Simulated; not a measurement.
B4N4Cl: geometry relaxation (part 1 of 3)

- system: B4N4Cl (slab, 9 atoms in the cell)
- method: DFT PBE+D3(BJ), scalar-relativistic, plane waves, PAW, PAW set soft_1, spin-polarised

The input holds or restrains some coordinates. Forces given for the steps count only the free coordinates. Figures and captions count atoms from 1; the log counts them from 0 in places.

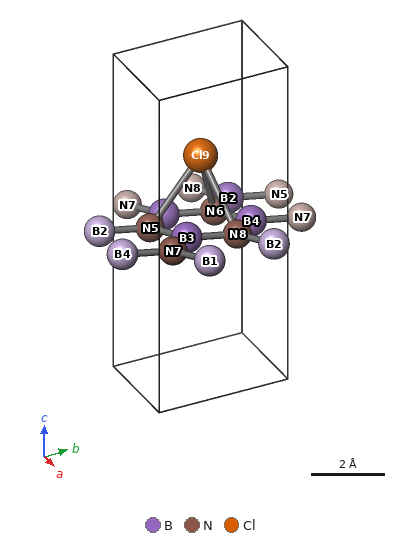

*The starting structure (ball-and-stick view of the cell of the calculation, with the vacuum cut short, seen slightly off an axis; neighbours outside the cell are drawn fainter; atoms are numbered from 1 in the order of the input). An atom can appear more than once, as a periodic image.*

## Key numbers

- outcome: converged under the restraints of the input
- electrons treated: 39
- free energy: −3248.6995 eV
- work function, top face: 8.14 eV
- work function, bottom face: 5.75 eV
- Fermi energy: −3.889 eV
- gap on the k-point mesh: none (metallic)
- net moment of the cell: 1.00 μB
- integrated absolute moment: 1.04 μB
- final volume: 337.78 Å³
- work function (upper face): 8.14 eV
- largest force (length of the vector) at the end, held atoms and coordinates included: 0.276 eV/Å
- hardware: 1 thread of Arm Neoverse V1, 24 GiB of memory available, shared host
- wall time: 2.9 min
- peak memory: 0.55 GiB

## Notes

Warnings of the run: the exchange-correlation potential is rough where the density is thin.

## Input file
```yaml
crystal:
  lattice:
    - [5.016356561, -1.0e-10, 0.0]
    - [-2.5081782804, 4.3442922163, 0.0]
    - [0.0, 0.0, 15.5]
  atoms:
    - { symbol: B, position: [0.1666666667, 0.3333333333, 0.2580645161] }
    - { symbol: B, position: [0.1666666667, 0.8333333333, 0.2580645161] }
    - { symbol: B, position: [0.6666666667, 0.3333333333, 0.2580645161] }
    - { symbol: B, position: [0.6666666667, 0.8333333333, 0.2580645161] }
    - { symbol: "N", position: [0.3333333333, 0.1666666667, 0.2580645161] }
    - { symbol: "N", position: [0.3333333333, 0.6666666667, 0.2580645161] }
    - { symbol: "N", position: [0.8333333333, 0.1666666667, 0.2580645161] }
    - { symbol: "N", position: [0.8333333333, 0.6666666667, 0.2580645161] }
    - { symbol: Cl, position: [0.5, 0.5, 0.3858064516], spin: 1.0 }
basis:
  ecutwfc: 420
kpoints:
  mp_grid: { grid: [6, 6, 1] }
hamiltonian:
  xc: pbe
  pseudopotentials: { kind: paw, paw: { folder: soft_1 } }
  dispersion: d3bj
scf:
  occupations: { method: gaussian, width: 0.05 }
output:
  forces: true
  eigenvalues: true
  populations: true
  write_density: true
  write_potential: true
  elf: true
  volumetric_format: npy
magnetization:
  spin_polarized: true
relax:
  adjacent_minimum: "off"
  f_tol: 0.025
  max_steps: 16
  constraints: [{ sites: [0, 1, 2, 3, 4, 5, 6, 7] }, { sites: [8], fix: xy }]
efield:
  axis: 3
  dipole_correction: true
  ramp_width: 0.04
```

Launched with:
```bash
dft run input.yaml --threads 1 --pin off --max-ram 3072MiB --backend cpu --events-out ev --progress --plain --runs-dir out
```

## Output
```
Engine: dft, aarch64-unknown-linux-gnu
Pseudopotentials: kind: paw
Pseudopotential: B, paw, valence charge 3, recommended cutoff 420 eV (normal), [file]
Pseudopotential: N, paw, valence charge 5, recommended cutoff 420 eV (normal), [file]
Pseudopotential: Cl, paw, valence charge 7, recommended cutoff 420 eV (normal), [file]
Functional definition: PBE
  parameter kappa = 0.804
  parameter beta = 0.06672455060314922
  exchange = pbe_x(kappa = kappa, mu = beta*pi^2/3)
  correlation = pbe_c(beta = beta)
Crystal: 9 atoms, lattice volume = 337.784 Å³
Basis set: ecut = 420 eV, 6645 PW (Γ), exchange–correlation on 72×72×216 points (8 copies of the dense FFT grid, shifted against one another)
Bands: 29, of which v1, the nominal top of the filled ones, is band 20 counted from 1 (19 counted from 0)
Symmetry: 6 space group operations
k-points: 7 of 36 (time reversal used)
Non-local potential: B, projectors of the file, l = 0: 2, l = 1: 2, l = 2: 1
Non-local potential: N, projectors of the file, l = 0: 2, l = 1: 2, l = 2: 1
Non-local potential: Cl, projectors of the file, l = 0: 2, l = 1: 2, l = 2: 1
PAW form: soft (Blöchl's): semilocal exchange-correlation on the pseudo side does not see the compensation charge
PAW one-centre angular grid: B, 110 points (default); XC on 64 Gauss nodes
PAW one-centre angular grid: N, 110 points (default); XC on 64 Gauss nodes
PAW one-centre angular grid: Cl, 110 points (default); XC on 64 Gauss nodes
Initial density: superposition of atomic densities (neutral atoms: chi_scale 0, normalization atom)
Starting moments: Σ|m| = 1 μB on 1 of 9 sites
Initial wavefunctions: pseudopotential atomic-orbital guess
Functional: x = pbe(κ = 0.804, μ = 0.2195149727645171), c = pbe(β = 0.06672455060314922)
SCF iter   1: F=—  HF=-3254.451403 eV  |F-HF|=—  |Δ(HF+E_count)|=         —  Δρ=4.02e-2 (↑4.02e-2 ↓3.88e-2)  dr2=2.20e1  dr2_m=7.35e-2  M=1.000 μB ∫|m|=1.031 μB  β_m=0.30  ethr=3.10e-3  p=-0.000 e·Å  D=-1.12e-6 V/Å  ΔV_dip=0.00 eV  dr2_dipole=3.79e-2  V_vac-E_F(+/−)=8.27/8.27 eV  ⟨swp⟩=9.0  Hψ=2577  notcnv=0  defer=5
efield: sawtooth ramp at fractional position 0.8019 (placed from the atoms, in the widest stretch of the axis that holds none; the zero of the levels goes with the place), width 0.0400; the density the first Hamiltonian is built on has a dipole p = -0.000 e·Å; the dipole correction subtracts the counter field D = -1.12e-6 V/Å, which shifts the + side's vacuum level by +0.00 eV against the − side's; the planar-averaged density in the ramp window peaks in size at 2.9e-6 e/Å³
preconditioner: auto → Resta (q_TF=auto, 1.904 Å⁻¹)  ε∞=1.6  [insulator: Δε(μ)=0.129 eV  Ē_g=15.927 eV  σ=0.050 eV  W_gap=0.55  n_scr=50 (ndim 8)  ℏωp=12.6 eV  f_vac=0.659  D(μ)=7.16/eV (n_scr^D=50)  ε∞_Penn≈1.6  vacuum switching on, ρ_ref=1.8e-2 e/Å³]
spin=Collinear: Resta preconditioning applied to the charge; magnetization (m = ρ↑ − ρ↓) channel mixes plain (no charge-response kernel on spin).
SCF iter   2: F=—  HF=-3248.598528 eV  |F-HF|=—  |Δ(HF+E_count)|=    5.85e0  Δρ=1.85e-2 (↑1.84e-2 ↓1.85e-2)  dr2=3.82e0  dr2_m=6.37e-2  M=1.000 μB ∫|m|=1.012 μB  β_m=0.30  ethr=3.10e-3  p=0.069 e·Å  D=3.69e-2 V/Å  ΔV_dip=-0.57 eV  dr2_dipole=5.61e-2  V_vac-E_F(+/−)=7.28/7.86 eV  ⟨swp⟩=4.3  Hψ=1146  notcnv=0  defer=49  κ⁻¹=1.0e0(r=1)
SCF iter   3: F=—  HF=-3247.570284 eV  |F-HF|=—  |Δ(HF+E_count)|=    1.03e0  Δρ=1.14e-2 (↑1.01e-2 ↓1.14e-2)  dr2=9.03e-1  dr2_m=3.76e-2  M=1.000 μB ∫|m|=1.016 μB  β_m=0.30  ethr=3.10e-3  p=-0.067 e·Å  D=-3.57e-2 V/Å  ΔV_dip=0.55 eV  dr2_dipole=1.47e-2  V_vac-E_F(+/−)=6.89/6.34 eV  ⟨swp⟩=2.7  Hψ=824  notcnv=0  defer=58  κ⁻¹=4.4e-2(r=2)
SCF iter   4: F=—  HF=-3247.345070 eV  |F-HF|=—  |Δ(HF+E_count)|=   2.25e-1  Δρ=4.66e-3 (↑4.07e-3 ↓4.66e-3)  dr2=9.31e-2  dr2_m=1.99e-2  M=1.000 μB ∫|m|=1.021 μB  β_m=1.00  ethr=2.31e-3  p=-0.184 e·Å  D=-9.88e-2 V/Å  ΔV_dip=1.53 eV  dr2_dipole=8.10e-4  V_vac-E_F(+/−)=6.76/5.23 eV  ⟨swp⟩=4.1  Hψ=824  notcnv=0  defer=58  κ⁻¹=3.8e-3(r=3)
SCF iter   5: F=—  HF=-3247.359196 eV  |F-HF|=—  |Δ(HF+E_count)|=   1.41e-2  Δρ=1.52e-3 (↑9.96e-4 ↓1.52e-3)  dr2=1.33e-2  dr2_m=1.78e-3  M=1.000 μB ∫|m|=1.033 μB  β_m=0.30  ethr=2.39e-4  p=-0.181 e·Å  D=-9.71e-2 V/Å  ΔV_dip=1.50 eV  dr2_dipole=1.91e-3  V_vac-E_F(+/−)=6.68/5.17 eV  ⟨swp⟩=3.3  Hψ=789  notcnv=0  defer=56  κ⁻¹=2.8e-4(r=4)
SCF iter   6: F=—  HF=-3247.360337 eV  |F-HF|=—  |Δ(HF+E_count)|=   1.14e-3  Δρ=8.78e-4 (↑8.33e-4 ↓8.78e-4)  dr2=6.08e-3  dr2_m=8.75e-4  M=1.000 μB ∫|m|=1.037 μB  β_m=1.00  ethr=3.42e-5  p=-0.207 e·Å  D=-1.11e-1 V/Å  ΔV_dip=1.72 eV  dr2_dipole=4.21e-4  V_vac-E_F(+/−)=6.76/5.03 eV  ⟨swp⟩=3.1  Hψ=714  notcnv=0  defer=54  κ⁻¹=1.3e-4(r=5)
SCF iter   7: F=—  HF=-3247.361252 eV  |F-HF|=—  |Δ(HF+E_count)|=   9.15e-4  Δρ=2.27e-4 (↑2.25e-4 ↓2.27e-4)  dr2=4.19e-4  dr2_m=7.99e-5  M=1.000 μB ∫|m|=1.041 μB  β_m=0.30  ethr=1.56e-5  p=-0.205 e·Å  D=-1.10e-1 V/Å  ΔV_dip=1.71 eV  dr2_dipole=6.22e-5  V_vac-E_F(+/−)=6.76/5.05 eV  ⟨swp⟩=2.0  Hψ=598  notcnv=0  defer=54  κ⁻¹=1.2e-5(r=6)
SCF iter   8: F=—  HF=-3247.361420 eV  |F-HF|=—  |Δ(HF+E_count)|=   1.68e-4  Δρ=1.49e-4 (↑1.44e-4 ↓1.49e-4)  dr2=2.09e-5  dr2_m=5.85e-5  M=1.000 μB ∫|m|=1.042 μB  β_m=1.20  ethr=1.07e-6  p=-0.202 e·Å  D=-1.08e-1 V/Å  ΔV_dip=1.68 eV  dr2_dipole=2.81e-7  V_vac-E_F(+/−)=6.75/5.07 eV  ⟨swp⟩=2.9  Hψ=643  notcnv=0  defer=54
Mixer restart at iter 8: flushing history
spin-set hold released at iteration 8 (site moments contracting): the magnetisation degrees of freedom join the quasi-Newton model from the next iteration; the mixer history was flushed
SCF iter   9: F=—  HF=-3247.361524 eV  |F-HF|=—  |Δ(HF+E_count)|=   1.04e-4  Δρ=4.71e-5 (↑4.03e-5 ↓4.71e-5)  dr2=1.28e-5  dr2_m=1.37e-6  M=1.000 μB ∫|m|=1.044 μB  β_m=1.20  ethr=4.01e-8  p=-0.202 e·Å  D=-1.08e-1 V/Å  ΔV_dip=1.68 eV  dr2_dipole=9.44e-8  V_vac-E_F(+/−)=6.75/5.07 eV  ⟨swp⟩=26.6  Hψ=5151  notcnv=0  κ⁻¹=1.0e0(r=1)
density mixer auto → broyden: gapped, with many states about μ (density of states about μ 0.89 of a free-electron gas's, 50 screened modes)
SCF iter  10: F=—  HF=-3247.361600 eV  |F-HF|=—  |Δ(HF+E_count)|=   7.59e-5  Δρ=2.55e-5 (↑2.53e-5 ↓2.55e-5)  dr2=4.96e-6  dr2_m=7.36e-8  M=1.000 μB ∫|m|=1.045 μB  β_m=1.20  ethr=3.29e-8  p=-0.202 e·Å  D=-1.08e-1 V/Å  ΔV_dip=1.68 eV  dr2_dipole=2.45e-8  V_vac-E_F(+/−)=6.75/5.07 eV  ⟨swp⟩=15.1  Hψ=3615  notcnv=0  κ⁻¹=7.7e-2(r=2)
SCF iter  11: F=—  HF=-3247.361653 eV  |F-HF|=—  |Δ(HF+E_count)|=   5.39e-5  Δρ=1.31e-5 (↑1.27e-5 ↓1.31e-5)  dr2=1.16e-6  dr2_m=7.10e-8  M=1.000 μB ∫|m|=1.045 μB  β_m=1.20  ethr=1.27e-8  p=-0.202 e·Å  D=-1.08e-1 V/Å  ΔV_dip=1.68 eV  dr2_dipole=7.16e-9  V_vac-E_F(+/−)=6.75/5.07 eV  ⟨swp⟩=14.9  Hψ=3595  notcnv=0  κ⁻¹=3.1e-2(r=3)
SCF iter  12: F=-3247.361675 eV  HF=-3247.361672 eV  |F-HF|=2.96e-6  |Δ(HF+E_count)|=   1.81e-5  Δρ=8.92e-6 (↑5.80e-6 ↓8.92e-6)  dr2=4.41e-7  dr2_m=1.61e-8  M=1.000 μB ∫|m|=1.045 μB  ethr=2.98e-9  p=-0.202 e·Å  D=-1.08e-1 V/Å  ΔV_dip=1.68 eV  dr2_dipole=1.76e-8  V_vac-E_F(+/−)=6.74/5.06 eV  ⟨swp⟩=15.1  Hψ=3497  notcnv=0
SCF 1 converged in 12 iterations: F = -3247.361675 eV  dr2 = 4.41e-7
  greatest PAW one-centre occupation: 0.926 electrons in one spin orbital (limit 2), on the Cl atom at site 8 (counted from 0), in its partial waves of l = 0
relax step   1: F+E_penalty+E_count = -3247.36167453 eV  Δ(F+E_penalty+E_count) = +0.000e0 eV  max|allowed force component| = 4.924e0 eV/Å  Δτ_max = 0.0000 Å  (12 SCF iters, dr2 threshold 1.56e-5 eV, accepted)
Initial density: handed on by an earlier stage of this run
Starting moments: Σ|m| = 1 μB on 1 of 9 sites; this step starts from the density that it was given
Initial wavefunctions: those handed on with the density
iter 1 solved again at ethr=1.57e-4 eV; its pass at ethr=3.10e-3 eV (dr2=6.13e-2 eV) is discarded
SCF iter   1: F=—  HF=-3248.071096 eV  |F-HF|=—  |Δ(HF+E_count)|=         —  Δρ=4.79e-3 (↑1.24e-3 ↓4.79e-3)  dr2=6.08e-2  dr2_m=1.89e-2  M=1.000 μB ∫|m|=1.052 μB  β_m=1.20  ethr=1.57e-4  p=-0.202 e·Å  D=-1.08e-1 V/Å  ΔV_dip=1.68 eV  dr2_dipole=3.91e-3  V_vac-E_F(+/−)=7.03/5.35 eV  ⟨swp⟩=2.1  Hψ=1771  notcnv=0  defer=54
efield: sawtooth ramp at fractional position 0.8019 (handed on by an earlier solve), width 0.0400; the density the first Hamiltonian is built on has a dipole p = -0.202 e·Å; the dipole correction subtracts the counter field D = -1.08e-1 V/Å, which shifts the + side's vacuum level by +1.68 eV against the − side's; the planar-averaged density in the ramp window peaks in size at 3.4e-6 e/Å³
preconditioner: auto → Resta (q_TF=auto, 1.904 Å⁻¹)  ε∞=1.8  [insulator: Δε(μ)=0.077 eV  Ē_g=13.810 eV  σ=0.050 eV  W_gap=0.66  n_scr=50 (ndim 8)  ℏωp=12.6 eV  f_vac=0.676  D(μ)=3.74/eV (n_scr^D=6)  ε∞_Penn≈1.8  vacuum switching on, ρ_ref=1.4e-2 e/Å³]
spin=Collinear: Resta preconditioning applied to the charge; magnetization (m = ρ↑ − ρ↓) channel mixes plain (no charge-response kernel on spin).
SCF iter   2: F=—  HF=-3248.086199 eV  |F-HF|=—  |Δ(HF+E_count)|=   1.51e-2  Δρ=2.02e-3 (↑1.42e-3 ↓2.02e-3)  dr2=2.25e-2  dr2_m=7.80e-4  M=1.000 μB ∫|m|=1.045 μB  β_m=1.20  ethr=1.56e-4  p=-0.225 e·Å  D=-1.20e-1 V/Å  ΔV_dip=1.87 eV  dr2_dipole=4.71e-5  V_vac-E_F(+/−)=7.14/5.27 eV  ⟨swp⟩=2.3  Hψ=637  notcnv=0  defer=54  κ⁻¹=1.0e0(r=1)
density mixer auto → broyden: gapped, with many states about μ (density of states about μ 0.91 of a free-electron gas's, 50 screened modes)
SCF iter   3: F=—  HF=-3248.082430 eV  |F-HF|=—  |Δ(HF+E_count)|=   3.77e-3  Δρ=1.04e-3 (↑1.03e-3 ↓1.04e-3)  dr2=7.73e-3  dr2_m=2.30e-5  M=1.000 μB ∫|m|=1.041 μB  β_m=1.20  ethr=5.77e-5  p=-0.222 e·Å  D=-1.19e-1 V/Å  ΔV_dip=1.84 eV  dr2_dipole=6.35e-6  V_vac-E_F(+/−)=7.13/5.29 eV  ⟨swp⟩=1.9  Hψ=506  notcnv=0  defer=54  κ⁻¹=1.1e-1(r=2)
SCF iter   4: F=—  HF=-3248.080867 eV  |F-HF|=—  |Δ(HF+E_count)|=   1.56e-3  Δρ=4.58e-4 (↑3.67e-4 ↓4.58e-4)  dr2=1.50e-3  dr2_m=2.20e-4  M=1.000 μB ∫|m|=1.039 μB  β_m=1.20  ethr=1.98e-5  p=-0.219 e·Å  D=-1.17e-1 V/Å  ΔV_dip=1.82 eV  dr2_dipole=1.21e-4  V_vac-E_F(+/−)=7.13/5.31 eV  ⟨swp⟩=2.0  Hψ=601  notcnv=0  defer=54  κ⁻¹=1.4e-2(r=3)
SCF iter   5: F=—  HF=-3248.080956 eV  |F-HF|=—  |Δ(HF+E_count)|=   8.92e-5  Δρ=2.18e-4 (↑2.08e-4 ↓2.18e-4)  dr2=2.78e-4  dr2_m=8.60e-6  M=1.000 μB ∫|m|=1.041 μB  β_m=1.20  ethr=3.84e-6  p=-0.224 e·Å  D=-1.20e-1 V/Å  ΔV_dip=1.86 eV  dr2_dipole=9.56e-8  V_vac-E_F(+/−)=7.13/5.27 eV  ⟨swp⟩=2.0  Hψ=591  notcnv=0  defer=54  κ⁻¹=8.0e-3(r=4)
SCF iter   6: F=—  HF=-3248.080985 eV  |F-HF|=—  |Δ(HF+E_count)|=   2.87e-5  Δρ=1.37e-4 (↑1.28e-4 ↓1.37e-4)  dr2=1.19e-4  dr2_m=7.85e-7  M=1.000 μB ∫|m|=1.042 μB  β_m=1.20  ethr=7.12e-7  p=-0.224 e·Å  D=-1.20e-1 V/Å  ΔV_dip=1.86 eV  dr2_dipole=4.22e-7  V_vac-E_F(+/−)=7.13/5.27 eV  ⟨swp⟩=1.7  Hψ=573  notcnv=0  defer=54  κ⁻¹=7.2e-4(r=5)
SCF iter   7: F=-3248.080993 eV  HF=-3248.080991 eV  |F-HF|=1.64e-6  |Δ(HF+E_count)|=   6.21e-6  Δρ=3.00e-5 (↑2.84e-5 ↓3.00e-5)  dr2=5.80e-6  dr2_m=5.43e-7  M=1.000 μB ∫|m|=1.042 μB  ethr=2.56e-7  p=-0.224 e·Å  D=-1.20e-1 V/Å  ΔV_dip=1.86 eV  dr2_dipole=2.58e-7  V_vac-E_F(+/−)=7.13/5.27 eV  ⟨swp⟩=21.7  Hψ=4465  notcnv=0
SCF 2 converged in 7 iterations: F = -3248.080993 eV  dr2 = 5.80e-6
  greatest PAW one-centre occupation: 0.922 electrons in one spin orbital (limit 2), on the Cl atom at site 8 (counted from 0), in its partial waves of l = 0
```
